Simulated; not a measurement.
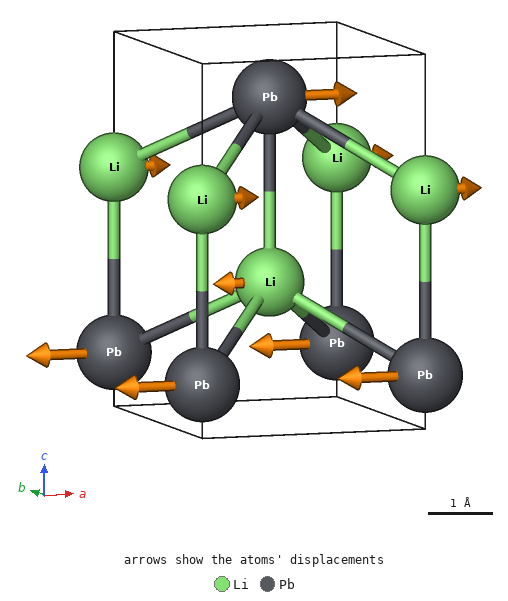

Phonons of crystalline LiPb (a generated structure), space group Pmmn (No. 59), at the zone centre. The optical levels lie at 43, 68, 76, 153, 186, 208, 238, 277, 309 cm⁻¹. One mode is drawn. The orange arrows give the relative displacements of the atoms. A ball-and-stick model of the cell of the calculation, seen from a free direction.

Computed with DFT PBE, scalar-relativistic, plane waves, PAW. (plane-wave cutoff 420 eV; k-point mesh 12 × 12 × 8; occupations fermi dirac; smearing width 0.15 eV; no spin polarisation)

The frequencies depend somewhat on the k-mesh and the smearing.

**Which of these frequencies is the drawn mode's?**

The level at 43 cm⁻¹. This is the B₂g mode, the lowest optical level, Raman-active by symmetry. All motion is along a; atoms of one kind move against one another, with no net shift of any sublattice; the kinetic energy is shared as Pb 99 %, Li 1 %.

The PBE phonon run behind this took 12 min (wall time) on one thread of Intel Xeon 6975P-C (Granite Rapids), with a peak memory of 1.7 GiB. The host was shared, so the time is rough. The program was a development build.
